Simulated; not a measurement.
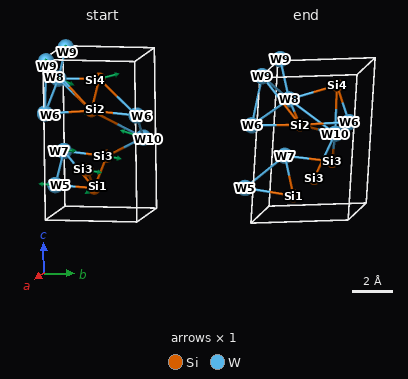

The structure of solid Si2W3 (a generated structure, set up in P1) (coarse preliminary run) before (left) and after (right) a relaxation, at one scale. The green arrows give the displacements (the part carried along by the change of the cell is left out), at their true length.

The picture is a ball-and-stick view of the cell of the calculation, seen slightly off an axis.

Method: DFT PBE, scalar-relativistic, plane waves, PAW. (plane-wave cutoff 420 eV; k-point mesh 6 × 4 × 4; occupations gaussian; smearing width 0.2 eV; no spin polarisation; cell and atoms relaxed; force threshold 0.025 eV/Å; at most 60 steps)

**Summarise the run.**

The run was cut off at its time limit before the relaxation converged, so the last structure is only a point on the way. The atom that moves furthest relative to the cell is W10 (1.26 Å roughly along [1 −3 1]). Largest moves by element: W 1.26 Å, Si 1.09 Å. The volume changes by −13.2 %, with a 4.744 → 4.329 Å (−8.8 %), b 4.772 → 5.075 Å (+6.4 %), c 8.354 → 7.525 Å (−9.9 %), α 89.3° → 82.6°, β 86.3° → 92.2°, γ 89.7° → 90.2°. Near-neighbour distances that change, for instance: W8–W10 5.263 → 2.927 Å, Si4–W10 3.786 → 2.519 Å, Si2–W8 3.773 → 2.518 Å, Si3–W5 3.721 → 2.492 Å. New near contacts form: Si2–W8 (3.77 → 2.52 Å), Si3–W5 (3.67 → 2.49 Å), Si3–W5 (3.72 → 2.49 Å), Si4–W10 (3.79 → 2.52 Å). Bond angles that change, for instance: W6–W10–W7 169.8° → 111.9°, Si1–Si4–W8 97.5° → 145.7°, Si4–Si1–W5 100.6° → 142.5°. The space group stays P1 (No. 1). After 9 geometry steps the energy has fallen by 1350 meV per atom. The largest force component goes from 11 to 0.9 eV/Å. The pressure goes from 18.37 to 2.00 GPa.

The PBE cell relaxation behind this (10 atoms in its input) was stopped at its time limit after 9.5 min of wall time on one thread of Intel Xeon Platinum 8259CL (Skylake/Cascade Lake), with a peak memory of 0.77 GiB. Command: `dft run input.yaml --threads 1 --pin off --max-ram 2560MiB --backend cpu --events-out ev --progress --plain --runs-dir out`. The host was shared with other jobs. The program was a development build.
